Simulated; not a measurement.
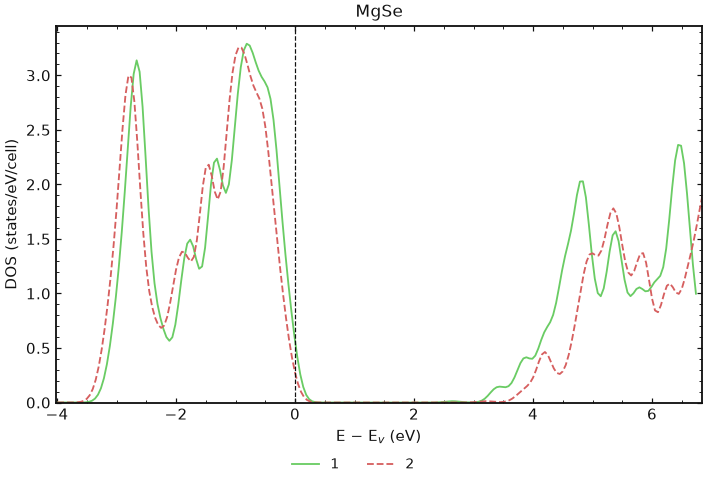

Total densities of states of MgSe, space group F-43m (No. 216), 2 atoms in the cell, zincblende type, by two methods on the same cell. The curves are built from the levels of the k mesh with Gaussians 0.3 eV wide, which also blur the band edges. Each is counted from its own valence-band top.

**Which curve is which? The methods: r2SCAN+SOC, PBE.**

1 is PBE; 2 is r2SCAN+SOC. PBE gives a gap of 2.65 eV and r2SCAN+SOC gives a gap of 3.21 eV.

Settings. PBE: DFT, PBE, plane waves, PAW, no spin polarisation, 8×8×8 k mesh, 420 eV cutoff, Fermi-Dirac smearing of 0.02 eV. r2SCAN+SOC: DFT, r2SCAN with spin-orbit coupling, plane waves, PAW, 8×8×8 k mesh, 500 eV cutoff.

Cost: of two timed runs behind this (inputs of 2 atoms), the shorter needed 1.2 s of wall time and the longer 7 s, on 2 threads of AMD EPYC 7R13 (Zen 3), plus one NVIDIA H100 GPU for one of the runs. The hosts were shared, and the program was a development build.
